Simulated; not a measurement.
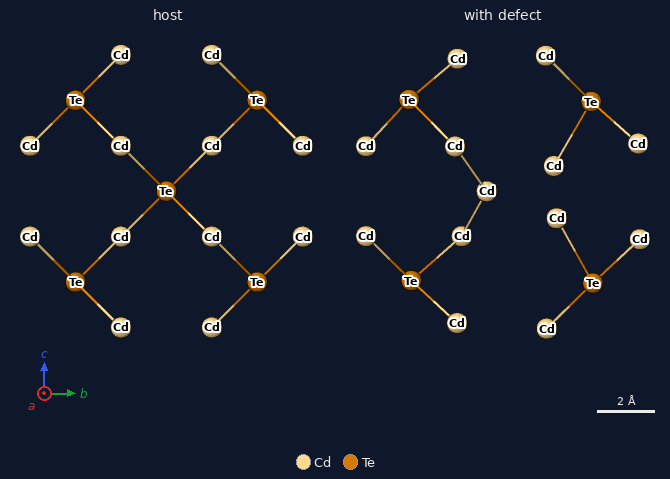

Left: perfect CdTe. Right: the same region with one point defect, after relaxing the atoms in a supercell of 64 sites. The picture is a ball-and-stick view of the atoms within 6.0 Å of one point, in a slice 3.4 Å thick across the line of sight, seen along the a axis.

Method: DFT, PBEsol, PAW, plane waves. Settings: plane-wave cutoff 420 eV; k-point mesh 1 × 1 × 1; mesh shifted by (0.25, 0.25, 0.25); no spin polarisation. Fermi-Dirac smearing of 0.01 eV. A uniform background neutralises the charged cell. The axes drawn are those of the host's conventional cell.

Question: Which defect is it?

Answer: A tellurium atom is replaced by cadmium.

The charge state of the cell is −2.

Question: How does the lattice respond?

Answer: In the host the Te atom has 4 Cd at 2.81 Å; the Cd atom ends with 4 Cd at 2.60 to 2.83 Å. Of the host's atoms, a cadmium atom moves furthest from its site, by 0.97 Å. The Cd atom itself moves about 0.54 Å from where it was put, the exact value depending on how a shift of the host is counted.

Limits of the set-up: the cell is charged, on a uniform background, and energies carry no finite-size correction.

Time and hardware: the PBEsol relaxation behind this (64 atoms in its input) needed 16 s of wall time on one NVIDIA GB200 GPU, with 8 threads of Arm Neoverse V2. Command: `dft run in.yaml --threads 8 --pin off --max-ram 118750MiB --runs-dir r --events-out ev --progress --plain --backend cuda --devices 0, --max-vram 170GiB`. The machine was shared with other jobs. The program was a development build.
